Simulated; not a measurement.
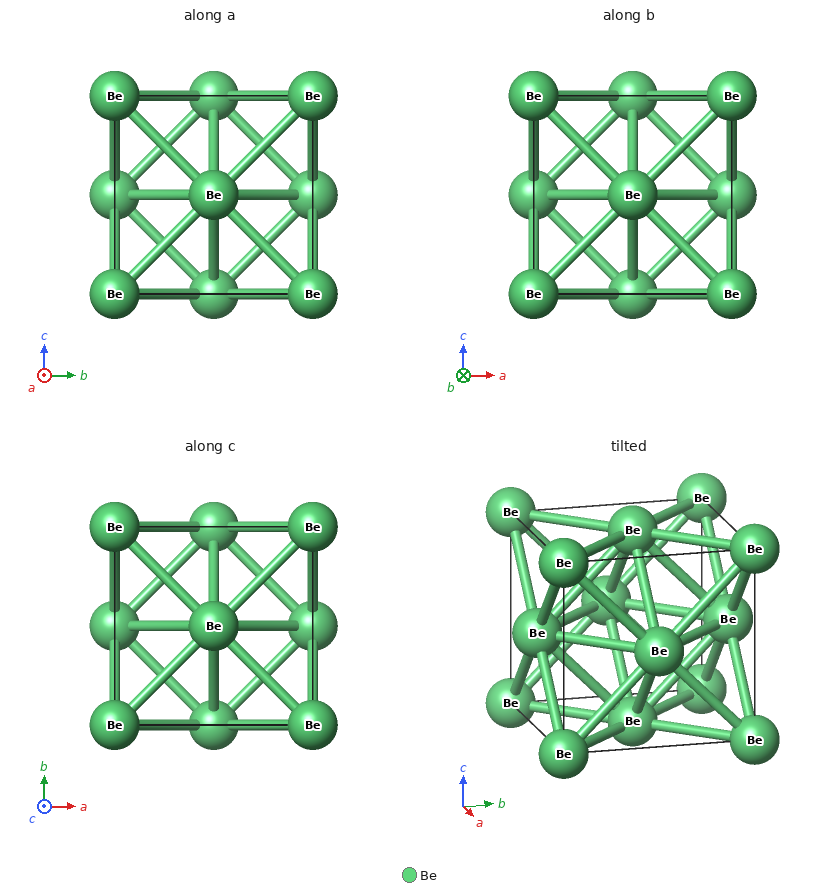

This ball-and-stick model is shown along the a axis, along the b axis, along the c axis and slightly off an axis. Lines trace the edges of the conventional unit cell.

Lattice parameters: a = 3.1601 Å, b = 3.1601 Å, c = 3.1601 Å, α = 90.000°, β = 90.000°, γ = 90.000°.

Question: Set out the cell and atoms as a CIF with its space group and independent sites.

Answer:
```cif
data_structure
_symmetry_space_group_name_H-M 'F m -3 m'
_symmetry_Int_Tables_number 225
_cell_length_a 3.1601
_cell_length_b 3.1601
_cell_length_c 3.1601
_cell_angle_alpha 90.000
_cell_angle_beta 90.000
_cell_angle_gamma 90.000
_cell_volume 31.56
loop_
_atom_site_label
_atom_site_type_symbol
_atom_site_symmetry_multiplicity
_atom_site_Wyckoff_symbol
_atom_site_fract_x
_atom_site_fract_y
_atom_site_fract_z
_atom_site_occupancy
Be1 Be 4 a 0.0000 0.0000 0.0000 1
```

Its origin is a structure type filled with this element by a generator (whether the element takes this form wasn't checked). The cell was then set to another volume. It was run through an electronic-structure code as a DFT input.

Time and hardware: the PBE single point with spin-orbit coupling behind this took 1.9 s of wall time on 4 threads (processor not recorded). The program was a development build.
